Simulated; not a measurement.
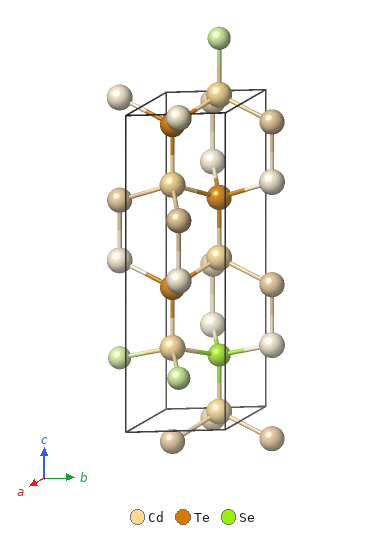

The figure gives a ball-and-stick picture of the atoms, viewed slightly off an axis. The edges of the conventional unit cell are marked. Bonded neighbours in the next cells are drawn too, in fainter colours. Cell: a = 4.60 Å, b = 4.60 Å, c = 15.07 Å, α = 90.00°, β = 90.00°, γ = 120.00°.

Starting structure: a structure type filled with these elements by a generator (whether the compound takes this form wasn't checked). Earlier steps of the study, as a rule a relaxation of our own, may have changed the cell and positions, so they can lie some per cent off the listed ones. The program was used for an electronic-structure calculation on it.

Describe the crystal.

Answer. Formula: Cd₄Te₃Se. The structure has P3m1 (No. 156) symmetry and a primitive hexagonal lattice. Content of the cell: 4 Cd, 3 Te, 1 Se (Z = 1). Each Te has four Cd in a tetrahedral arrangement at about 2.8 Å. Each Se has four Cd in a tetrahedral arrangement at about 2.7 to 2.8 Å. The bond counts per atom are Cd 4. The bonds build a three-dimensional framework.

Results below were computed with DFT PBE, scalar-relativistic, plane waves, PAW; the settings were a basis cut at 420 eV, k-grid 12×12×4, Gaussian smearing of 0.02 eV, no spin polarisation.

Metal or not?

Answer. A semiconductor at this level, with a gap of 0.32 eV, direct.

What net charge does each kind of atom have (Bader)?

Answer. Cd +0.53 to +0.70 e; Te -0.53 e; Se -0.73 e.

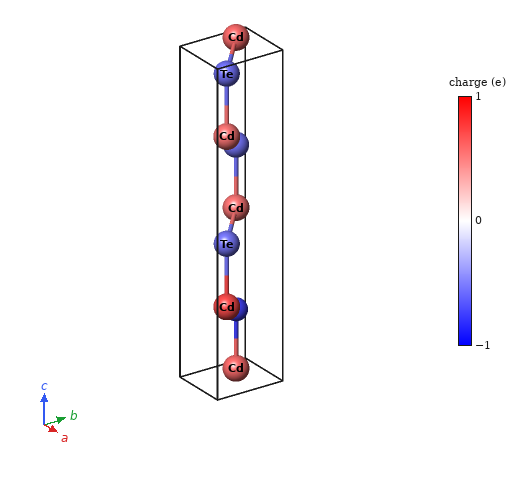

The atoms coloured by those charges. The run's cell of 8 atoms is drawn.

Has the structure come to rest?

Answer. Yes. All forces vanish to within 0.01 eV/Å. The pressure is 0.0 GPa, close to zero.

A run of the PBE single point behind this (8 atoms in its input) took 5.2 min on 4 threads of Arm Neoverse V2, with a peak memory of 3.1 GiB. Command: `dft run input.yaml --threads 4 --pin off --max-ram 8192MiB --backend cpu --events-out ev --progress --plain --runs-dir out`. The host was shared, and the program was a development build.
